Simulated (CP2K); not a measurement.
**Run report: Ga₂SbAs, single-point calculation**

System: Ga₂SbAs (4 atoms in the cell).
Method: with the settings of its input (CP2K 2026.2).

The structure was built on a prototype by a generator; it need not be a known phase. The geometry comes from this level: r2SCAN. It belongs to a series of runs on one base structure; here: KPOINTS = 7x7x7.

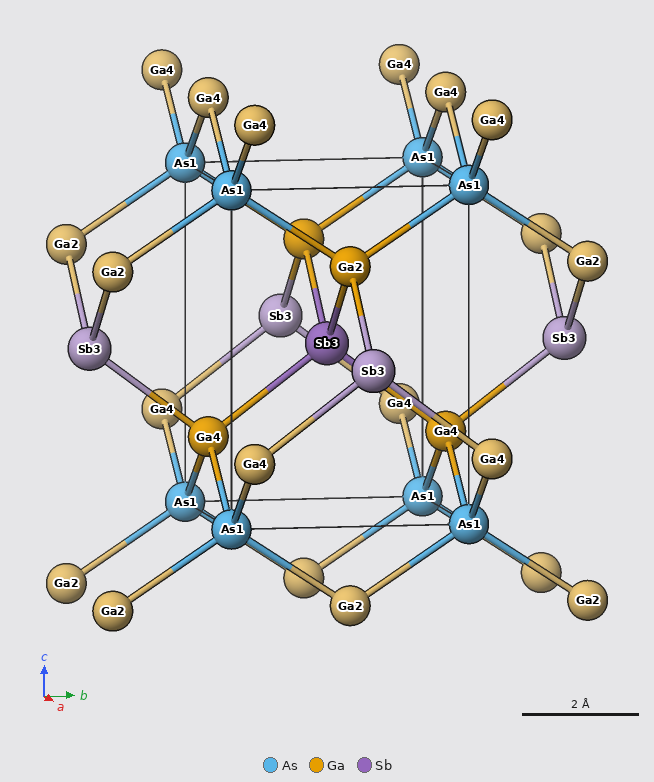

**Figure 1.** The structure as given in the input (ball-and-stick view of the cell of the calculation, seen slightly off an axis; neighbours outside the cell are drawn fainter; atoms are numbered from 1 in the order of the input). Near neighbours in the crystal (not all of them lie inside the picture): As has 4 Ga at 2.50 Å; Ga has 2 As at 2.50 Å and 2 Sb at 2.62 Å; Sb has 4 Ga at 2.62 Å.

The input:
```
&GLOBAL
 PROJECT run
 RUN_TYPE ENERGY_FORCE
 PRINT_LEVEL LOW
&END GLOBAL
&FORCE_EVAL
 METHOD QS
 STRESS_TENSOR ANALYTICAL
 &DFT
  BASIS_SET_FILE_NAME BASIS_MOLOPT
  POTENTIAL_FILE_NAME GTH_POTENTIALS
  &QS
   EXTRAPOLATION USE_GUESS
  &END QS
  &MGRID
   CUTOFF 500
   REL_CUTOFF 50
  &END MGRID
  &XC
   &XC_FUNCTIONAL PBE
   &END XC_FUNCTIONAL
  &END XC
  &KPOINTS
   SCHEME MONKHORST-PACK 7 7 7
   SYMMETRY F
   FULL_GRID F
  &END KPOINTS
  &SCF
   ADDED_MOS 10
   EPS_SCF 1e-6
   MAX_SCF 80
   &DIAGONALIZATION
   &END DIAGONALIZATION
   &MIXING
    METHOD BROYDEN_MIXING
    ALPHA 0.3
   &END MIXING
   &SMEAR
    METHOD FERMI_DIRAC
    ELECTRONIC_TEMPERATURE [K] 232
   &END SMEAR
   &PRINT
    &ITERATION_INFO
    &END ITERATION_INFO
   &END PRINT
  &END SCF
  &PRINT
   &BAND_STRUCTURE
    FILE_NAME bands.bs
    ADDED_MOS 6
    &KPOINT_SET
     UNITS B_VECTOR
     SPECIAL_POINT 0.00000000 0.00000000 0.00000000
     NPOINTS 0
    &END KPOINT_SET
    &KPOINT_SET
     UNITS B_VECTOR
     SPECIAL_POINT 0.00000000 0.50000000 0.00000000
     NPOINTS 0
    &END KPOINT_SET
    &KPOINT_SET
     UNITS B_VECTOR
     SPECIAL_POINT 0.50000000 0.50000000 0.00000000
     NPOINTS 0
    &END KPOINT_SET
    &KPOINT_SET
     UNITS B_VECTOR
     SPECIAL_POINT 0.00000000 0.00000000 0.50000000
     NPOINTS 0
    &END KPOINT_SET
    &KPOINT_SET
     UNITS B_VECTOR
     SPECIAL_POINT 0.00000000 0.50000000 0.50000000
     NPOINTS 0
    &END KPOINT_SET
    &KPOINT_SET
     UNITS B_VECTOR
     SPECIAL_POINT 0.50000000 0.50000000 0.50000000
     NPOINTS 0
    &END KPOINT_SET
   &END BAND_STRUCTURE
  &END PRINT
 &END DFT
 &SUBSYS
  &CELL
   A 4.17832205 0.00000000 0.00000000
   B 0.00000000 4.17832205 0.00000000
   C 0.00000000 0.00000000 5.89680108
  &END CELL
  &COORD
   SCALED
   As 0.00000000 0.00000000 -0.00000000
   Ga 0.00000000 0.50000000 0.76707961
   Sb 0.50000000 0.50000000 0.50000000
   Ga 0.50000000 0.00000000 0.23292039
  &END COORD
  &KIND As
   BASIS_SET SZV-MOLOPT-SR-GTH
   POTENTIAL GTH-PBE
  &END KIND
  &KIND Ga
   BASIS_SET SZV-MOLOPT-SR-GTH
   POTENTIAL GTH-PBE
  &END KIND
  &KIND Sb
   BASIS_SET SZV-MOLOPT-SR-GTH
   POTENTIAL GTH-PBE
  &END KIND
 &END SUBSYS
 &PRINT
  &STRESS_TENSOR
  &END STRESS_TENSOR
  &FORCES
  &END FORCES
 &END PRINT
&END FORCE_EVAL
```

Hardware: 2 threads of Arm Neoverse V2, 24 GiB of memory available, shared host.

Launched with:
```bash
cp2k.psmp -i run.inp
```

What the program printed:
```
s9gtc7

 CP2K| version string:                                       CP2K version 2026.2
 CP2K|            -lib tblite libvori libbqb
 CP2K| Input file name                                                   run.inp

 GLOBAL| Force Environment number                                              1
 GLOBAL| Cholesky decomposition library                                ScaLAPACK
 GLOBAL| Direct generalized diagonalization requested                          F
 GLOBAL| Matrix multiplication library                                 ScaLAPACK

 GENERATE|  Preliminary Number of Bonds generated:                             0
 GENERATE|  Achieved consistency in connectivity generation.

 *******************************************************************************
 *******************************************************************************
 **                                                                           **
 **     #####                         ##              ##                      **
 **    ##   ##            ##          ##              ##                      **
 **   ##     ##                       ##            ######                    **
 **   ##     ##  ##   ##  ##   #####  ##  ##   ####   ##    #####    #####    **
 **   ##     ##  ##   ##  ##  ##      ## ##   ##      ##   ##   ##  ##   ##   **
 **   ##  ## ##  ##   ##  ##  ##      ####     ###    ##   ######   ######    **
 **    ##  ###   ##   ##  ##  ##      ## ##      ##   ##   ##       ##        **
 **     #######   #####   ##   #####  ##  ##  ####    ##    #####   ##        **
 **           ##                                                    ##        **
 **                                                                           **
 **                                                ... make the atoms dance   **
 **                                                                           **
 **                      J. Chem. Phys. 152, 194103 (2020)                    **
 **                                                                           **
 *******************************************************************************

 *** available. The full set of unoccupied MOs will be used. Use           ***
 *** 'ADDED_MOS -1' to always use all available MOs and to get rid of this ***
 *** warning.                                                              ***

 TOTAL NUMBERS AND MAXIMUM NUMBERS

  Total number of            - Atomic kinds:                                   3
                             - Atoms:                                          4
                             - Shell sets:                                     4
                             - Shells:                                        10
                             - Primitive Cartesian functions:                 21
                             - Cartesian basis functions:                     28
                             - Spherical basis functions:                     26

  Maximum angular momentum of- Orbital basis functions:                        2
                             - Local part of the GTH pseudopotential:          0
                             - Non-local part of the GTH pseudopotential:      4

 SCF PARAMETERS         Density guess:                                    ATOMIC
                        --------------------------------------------------------
                        max_scf:                                              80
                        max_scf_history:                                       0
                        max_diis:                                              4
                        --------------------------------------------------------
                        eps_scf:                                        1.00E-06
                        eps_scf_history:                                0.00E+00
                        eps_diis:                                       1.00E-01
                        eps_eigval:                                     1.00E-05
                        --------------------------------------------------------
                        level_shift [a.u.]:                             0.000000
                        added MOs                                         8    0
                        --------------------------------------------------------
                        Mixing method:                            BROYDEN_MIXING
                                                charge density mixing in g-space
                        --------------------------------------------------------
                        Smear method:                                FERMI_DIRAC
                        Electronic temperature [K]:                        232.0
                        Electronic temperature [a.u.]:                  7.35E-04
                        Accuracy threshold:                             1.00E-10
                        --------------------------------------------------------
                        No outer SCF

 Extrapolation method: initial_guess

 Number of electrons:                                                         36
 Number of occupied orbitals:                                                 18
 Number of molecular orbitals:                                                26

 Number of orbital functions:                                                 26
 Number of independent orbital functions:                                     26

 SCF WAVEFUNCTION OPTIMIZATION

  ------------------------------------------------------------------------------
     1 NoMix/Diag. 0.30E+00    0.4     0.98270255      -160.8969621317 -1.61E+02
     2 Broy./Diag. 0.30E+00    0.4     0.05803286      -161.3143054567 -4.17E-01
     3 Broy./Diag. 0.30E+00    0.4     0.06353377      -161.1412299844  1.73E-01
     4 Broy./Diag. 0.30E+00    0.4     0.00774459      -161.0267557026  1.14E-01
     5 Broy./Diag. 0.30E+00    0.4     0.00049082      -161.0030881675  2.37E-02
     6 Broy./Diag. 0.30E+00    0.4     0.00050355      -160.9980141871  5.07E-03
     7 Broy./Diag. 0.30E+00    0.4     0.00006220      -160.9968953724  1.12E-03
     8 Broy./Diag. 0.30E+00    0.4     0.00010333      -160.9966058833  2.89E-04
     9 Broy./Diag. 0.30E+00    0.4     0.00000400      -160.9966202408 -1.44E-05
    10 Broy./Diag. 0.30E+00    0.4     0.00000258      -160.9966509316 -3.07E-05
    11 Broy./Diag. 0.30E+00    0.4     0.00000248      -160.9966580233 -7.09E-06
    12 Broy./Diag. 0.30E+00    0.4     0.00000024      -160.9966581190 -9.57E-08

  *** SCF run converged in    12 steps ***

  Electronic density on regular grids:        -35.9999999851        0.0000000149
  Core density on regular grids:               35.9999999952       -0.0000000048
  Total charge density on r-space grids:        0.0000000101
  Total charge density g-space grids:           0.0000000101

  Overlap energy of the core charge distribution:               0.00000000809774
  Self energy of the core charge distribution:               -220.10325470578215
  Core Hamiltonian energy:                                     64.47655912689574
  Hartree energy:                                              18.12545897816782
  Exchange-correlation energy:                                -23.49542126424044
  Electronic entropic energy:                                  -0.00000026211780
  Fermi energy:                                                 0.17058560778798

  Total energy:                                              -160.99665811897779
  Total energy (extrapolated to T->0):                       -160.99665798791889

 KPOINTS| Band Structure Calculation
 KPOINTS| Number of k-point sets                                               6
 KPOINTS| Number of added MOs/bands                                            6
 KPOINTS| Number of k-points in set    1                                       1
 KPOINTS| In units of b-vector [2pi/Bohr]
 KPOINTS| Special point     1 not specifi     0.000000     0.000000     0.000000
 KPOINTS| Time for k-point line                                            0.001
 KPOINTS| Number of k-points in set    2                                       1
 KPOINTS| In units of b-vector [2pi/Bohr]
 KPOINTS| Special point     1 not specifi     0.000000     0.500000     0.000000
 KPOINTS| Time for k-point line                                            0.001
 KPOINTS| Number of k-points in set    3                                       1
 KPOINTS| In units of b-vector [2pi/Bohr]
 KPOINTS| Special point     1 not specifi     0.500000     0.500000     0.000000
 KPOINTS| Time for k-point line                                            0.001
 KPOINTS| Number of k-points in set    4                                       1
 KPOINTS| In units of b-vector [2pi/Bohr]
 KPOINTS| Special point     1 not specifi     0.000000     0.000000     0.500000
 KPOINTS| Time for k-point line                                            0.001
 KPOINTS| Number of k-points in set    5                                       1
 KPOINTS| In units of b-vector [2pi/Bohr]
 KPOINTS| Special point     1 not specifi     0.000000     0.500000     0.500000
 KPOINTS| Time for k-point line                                            0.001
 KPOINTS| Number of k-points in set    6                                       1
 KPOINTS| In units of b-vector [2pi/Bohr]
 KPOINTS| Special point     1 not specifi     0.500000     0.500000     0.500000
 KPOINTS| Time for k-point line                                            0.001

 ENERGY| Total FORCE_EVAL ( QS ) energy [hartree]           -160.996655045919283

 FORCES| Atomic forces [hartree/bohr]
 FORCES|   Atom     x               y               z               |f|
 FORCES|      1 -7.37755427E-11 -6.74235344E-11 -3.77949733E-08   3.77951055E-08
 FORCES|      2  1.09956509E-07  1.09520638E-07 -5.76161663E-03   5.76161663E-03
 FORCES|      3 -2.47519252E-10 -2.48088185E-10 -1.84345878E-08   1.84379186E-08
 FORCES|      4  1.09521436E-07  1.09956513E-07  5.76167228E-03   5.76167228E-03
 FORCES| Sum     2.19156650E-07  2.19161639E-07 -5.75362367E-10
 FORCES| Total atomic force                                       3.09938369E-07

 STRESS| Analytical stress tensor [bar]
 STRESS|                        x                   y                   z
 STRESS|      x        4.22124897719E+04   3.39475207696E-02   6.14438721841E-04
 STRESS|      y        3.39475207696E-02   4.22126527515E+04  -5.70327023666E-04
 STRESS|      z        6.14438721841E-04  -5.70327023666E-04   4.18023635099E+04
 STRESS| 1/3 Trace                                             4.20758353444E+04
 STRESS| Determinant                                           7.44876805522E+13

 STRESS| Eigenvectors and eigenvalues of the analytical stress tensor [bar]
 STRESS|                        1                   2                   3
 STRESS| Eigenvalues   4.18023635099E+04   4.22124829836E+04   4.22126595398E+04
 STRESS|      x          -0.000001498285      0.980587417946      0.196082420842
 STRESS|      y           0.000001390185     -0.196082420840      0.980587417947
 STRESS|      z           0.999999999998      0.000001741790     -0.000001069410
```

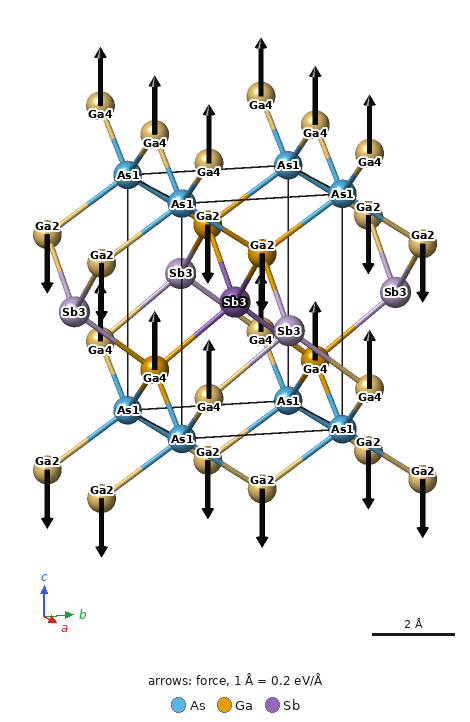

**Figure 2.** Forces on the atoms as black arrows (ball-and-stick view of the cell of the calculation, seen slightly off an axis; neighbours outside the cell are drawn fainter; atoms are numbered from 1 in the order of the input). The largest act on Ga2, Ga4 (0.30 eV/Å). The geometry is not a stationary point of this energy.

Key numbers:

| quantity | value |
| --- | --- |
| outcome | converged |
| space group (tolerance 0.01 Å) | P-4m2 (115) |
| electrons treated | 36 |
| free energy | −4380.9421 eV |
| band gap | 0.23 eV |
| pressure | 4.21 GPa |
| largest force (length of the vector) | 0.296 eV/Å |
| wall time | 6 s (CPU time 10 s) |
| peak memory | 0.31 GiB |

Settings noted for this run: KPOINTS = 7x7x7.
